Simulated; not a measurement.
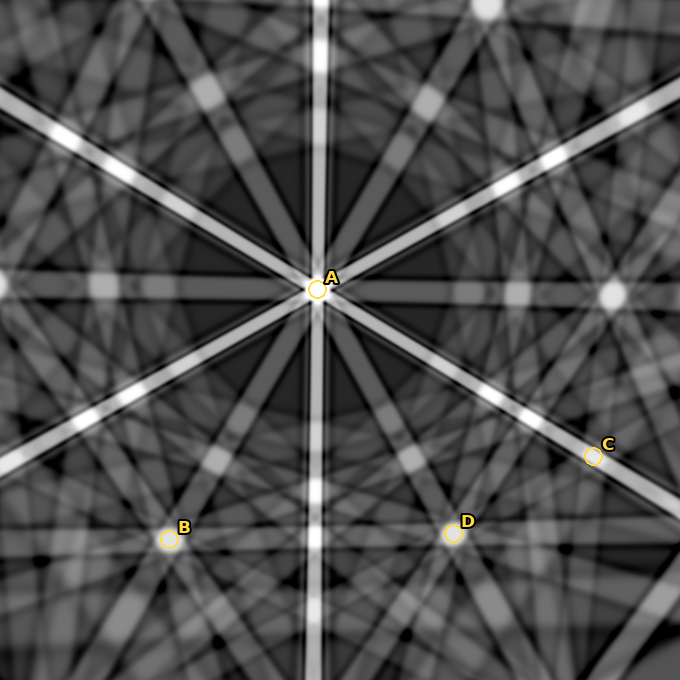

Simulated Kikuchi (electron backscatter) pattern at 30 kV: kinematic bands of width 2θ(Bragg) in gnomonic projection, seen from the camera side; the frame spans ±42° from its centre. Crystal: Ti, space group P6/mmm (No. 191), a = 4.62 Å, c = 2.85 Å (hexagonal axes). Structure: the input geometry of an electronic-structure calculation (not necessarily at equilibrium); the starting structure was generated, so it need not be a known form of this composition.

Pole A is [001] and pole B is [-102].

Q: Index the poles C and D.

A: C is [-1-23], 43.1° from A and 55.4° from B. D is [-1-12], 39.0° from A and 36.7° from B.

Q: Which band joins A and C, and how wide is it?

A: It comes from the planes common to both zones. The strongest order is 2 -1 0 with d = 2.308 Å, so the band is 2θ = 1.7° wide (λ = 0.0698 Å). Other orders of the same planes (4 -2 0) lie on the same centre line with other widths.

The calculation behind this (3 atoms in its input) needed 2.5 s on 2 threads (processor not recorded). The program was a development build.
